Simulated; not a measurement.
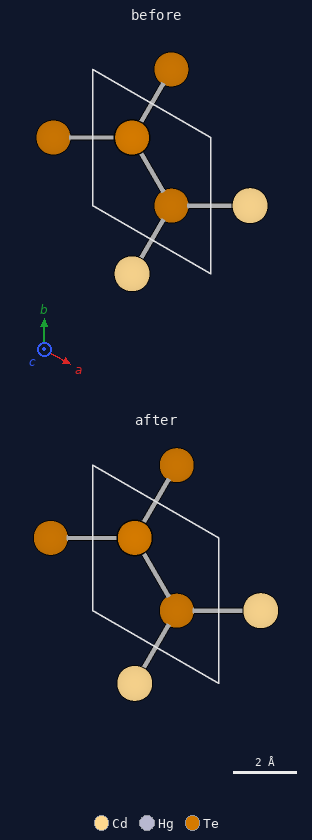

The structure of a crystal of CdHgTe2 (a generated structure, set up in P3m1) (coarse preliminary run) before (top) and after (bottom) a relaxation, at one scale.

The picture is a ball-and-stick view of the cell of the calculation, seen along the c axis.

Computed with DFT PBE, scalar-relativistic, plane waves, PAW. Set-up: plane-wave cutoff 420 eV; k-point mesh 6 × 6 × 4; occupations gaussian; smearing width 0.1 eV; no spin polarisation; cell and atoms relaxed; force threshold 0.04 eV/Å; at most 70 steps.

What changed between the two?

Over 3 accepted moves (4 points after the start) the energy falls by 185 meV per atom. The largest force component goes from 0.16 to 0.01 eV/Å. The pressure goes from 10.98 to 0.06 GPa. At 1 point the geometry stayed and the basis and grid were re-selected for the new cell (energy shift of 1.2 meV per atom at most each time). The atom that moves furthest relative to the cell is a Te atom (0.012 Å along +c). Largest moves by element: Te 0.012 Å, Cd 0.008 Å, Hg 0.002 Å. Cell: a = b 4.389 → 4.688 Å (+6.8 %), c 7.202 → 7.678 Å (+6.6 %). Volume +21.6 %. Some distances before and after: Hg–Te 2.696 → 2.883 Å, Cd–Te 2.696 → 2.875 Å. The space group stays P3m1 (No. 156). The run took 29 s on 1 thread of Intel(R) Xeon(R) 6975P-C (Granite Rapids) (shared host), peak memory 0.48 GiB.
